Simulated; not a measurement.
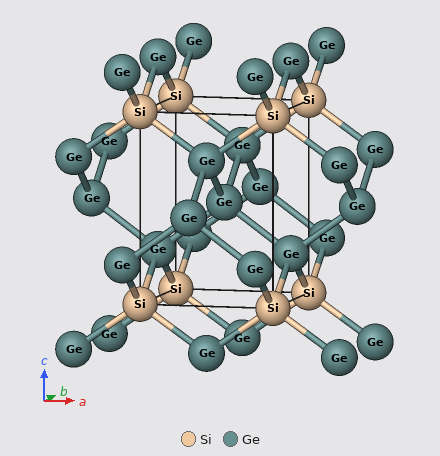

View slightly off an axis, drawn as a ball-and-stick model. The wireframe shows the conventional unit cell. Neighbours across the faces are drawn wherever a bond reaches them.

SiGe₃, space group P-4m2 (No. 115), a = 3.970 Å, b = 3.970 Å, c = 5.594 Å, α = 90.00°, β = 90.00°, γ = 90.00°. The model was built from a structure type filled with these elements by a generator (whether the compound takes this form wasn't checked). Earlier steps of the study may have refined or changed the cell and positions. The program was used for an electronic-structure calculation on it.

This one geometry was computed with an electronic-structure code (DFT, plane waves, PAW) at five levels of theory: PBE with spin-orbit coupling, r2SCAN, HSE06, PBE0 and PBE. It was relaxed beforehand with r2SCAN.

Q: Which level gives the highest pressure at this volume, and what does that say about its equilibrium volume?

A: Highest: PBE with spin-orbit coupling (2.6 GPa) and PBE (2.6 GPa), which points to the largest equilibrium volume. Lowest, with the smallest volume: r2SCAN (0.0 GPa), HSE06 (0.4 GPa) and PBE0 (0.2 GPa). Levels within 0.5 GPa of each other can't be told apart.

Q: How does the band gap change with the level of theory?

A: PBE with spin-orbit coupling: a gap of 0.21 eV, indirect; PBE: a gap of 0.29 eV, indirect; r2SCAN: a gap of 0.57 eV, indirect; HSE06: a gap of 0.95 eV, indirect; PBE0: a gap of 1.54 eV, indirect.

Q: Collect the results in a table.

A:
| level | cutoff (eV) | k-mesh of the run's cell | gap (eV) | pressure (GPa) |
| --- | --- | --- | --- | --- |
| PBE with spin-orbit coupling | 420 | 6×6×6 | 0.21 | 2.6 |
| r2SCAN | 500 | 6×6×6 | 0.57 | 0.0 |
| HSE06 | 420 | 4×4×4 | 0.95 | 0.4 |
| PBE0 | 420 | 4×4×4 | 1.54 | 0.2 |
| PBE | 420 | 6×6×6 | 0.29 | 2.6 |

Gaps are taken on the k-mesh, the band path or extra points of each run.

Cost: 5 timed runs behind this (inputs of 4 atoms) needed 3.7 to 49 s of wall time each (median 11 s), on 2 threads (processor not recorded). Among them: PBE band structure, 3.7 s; r2SCAN single point, 5 s; PBE0 single point, 46 s; HSE06 single point, 49 s. This isn't a like-for-like benchmark. The program was a development build.
